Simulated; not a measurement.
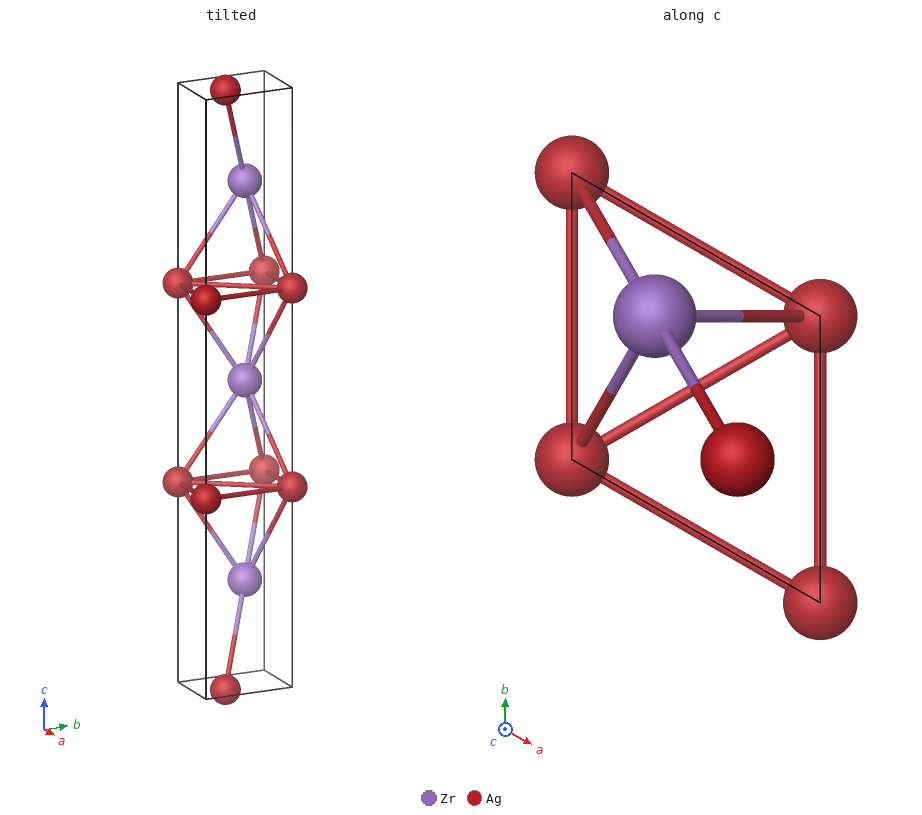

Crystal structure, ball-and-stick style, seen slightly off an axis and along the c axis. Lines trace the edges of the conventional unit cell. Cell: a = 3.02 Å, b = 3.02 Å, c = 15.37 Å, α = 90.00°, β = 90.00°, γ = 120.00°.

Origin of the cell: a structure type filled with these elements by a generator (whether the compound takes this form wasn't checked). Earlier steps of the study, as a rule a relaxation of our own, may have changed the cell and positions, so they can lie some per cent off the listed ones. A calculation with the program used it as input.

Q: Characterise what is shown.

A: Formula: ZrAg. It belongs to space group P-6m2 (No. 187) and has a primitive hexagonal lattice. With Z = 3, the cell contains 3 Zr, 3 Ag. Zr is linked to six Zr and six Ag (about 3.0 Å to Zr, 3.1 Å to Ag). About every Ag there are six Zr and six Ag in an anticuboctahedral arrangement (about 3.1 Å to Zr, 3.0 Å to Ag). The bonds build a three-dimensional framework.

Results below were computed with DFT PBE, scalar-relativistic, plane waves, PAW; the settings were a 420 eV plane-wave basis, k-point mesh 12×12×4, Gaussian smearing of 0.1 eV, no spin polarisation.

Q: Is the electronic structure metallic or gapped?

A: No gap: in this calculation bands cross the Fermi level.

Q: Predict the Bader charges.

A: Zr +0.57 e; Ag -0.57 e.

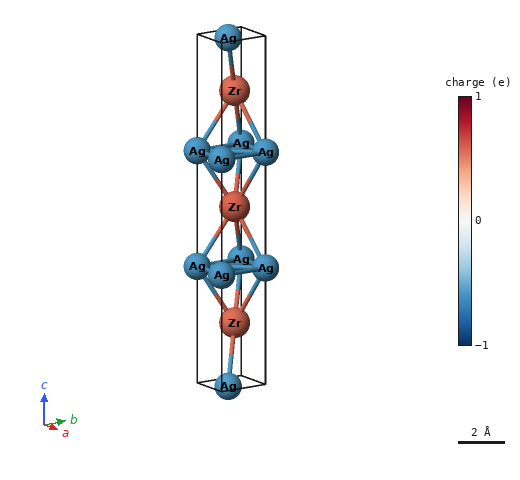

The atoms coloured by those charges. The run's cell of 6 atoms is drawn.

Q: Has the structure come to rest?

A: Yes. All forces vanish to within 0.01 eV/Å. The pressure is 0.0 GPa, close to zero.

The PBE single point behind this (6 atoms in its input) took 2.6 min of wall time on one thread of Intel Xeon at 2.7 GHz, with a peak memory of 0.84 GiB. The command was `dft run input.yaml --threads 1 --pin off --max-ram 2560MiB --backend cpu --events-out ev --progress --plain --runs-dir out`. The host was shared, so the time is rough. The program was a development build.
